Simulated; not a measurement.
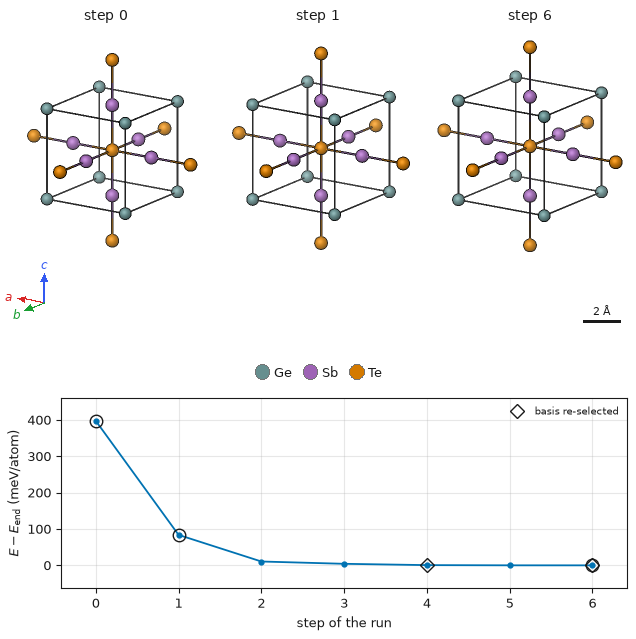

Frames of a relaxation of a crystal of GeSb3Te (a generated structure, set up in Pm-3m) (coarse preliminary run), marked on the history of the run. Style: ball-and-stick. Shown: the cell of the calculation, from a free direction.

The calculation used DFT PBE, scalar-relativistic, plane waves, PAW. Settings: plane-wave cutoff 420 eV; k-point mesh 4 × 4 × 4; occupations gaussian; smearing width 0.1 eV; no spin polarisation; cell and atoms relaxed; force threshold 0.04 eV/Å; at most 70 steps.

Q: Describe the path.

A: After 4 accepted moves (6 points after the start) the energy has fallen by 398 meV per atom. All forces vanish by symmetry, so only the cell relaxes. Pressure: 17.88 GPa at the start and 0.06 GPa at the end. The SCF was repeated twice at an unchanged geometry on a basis and grid sized afresh for the cell, which shifted the energy by 3.6 meV per atom at most. No atom moves by more than 0.005 Å relative to the cell. The drawn cell changes as follows: a = b = c 5.213 → 5.714 Å (+9.6 %); the volume changes by +31.7 %. Near-neighbour distances that change, for instance: Sb–Te 2.607 → 2.857 Å. The space group stays Pm-3m (No. 221). Cost: 39 s on 1 thread of Intel(R) Xeon(R) Processor @ 2.70GHz, with other jobs on the host, peak memory 0.49 GiB. Energy changes below include the shifts from bases selected anew. From step 0 to 1: volume +15.3 %, energy −314 meV per atom. From step 1 to 6: volume +14.1 %, energy −83.8 meV per atom.

```csv
step,"E − E(0), meV/atom","pressure, GPa","volume, Å³/atom",note
0,0.00,17.88,28.340,
1,-313.76,6.42,32.690,
2,-386.95,1.61,35.761,
3,-393.29,0.24,36.918,
4,-396.90,0.45,36.918,"same geometry, new basis"
5,-397.47,0.07,37.311,
6,-397.53,0.06,37.311,"same geometry, new basis"
```
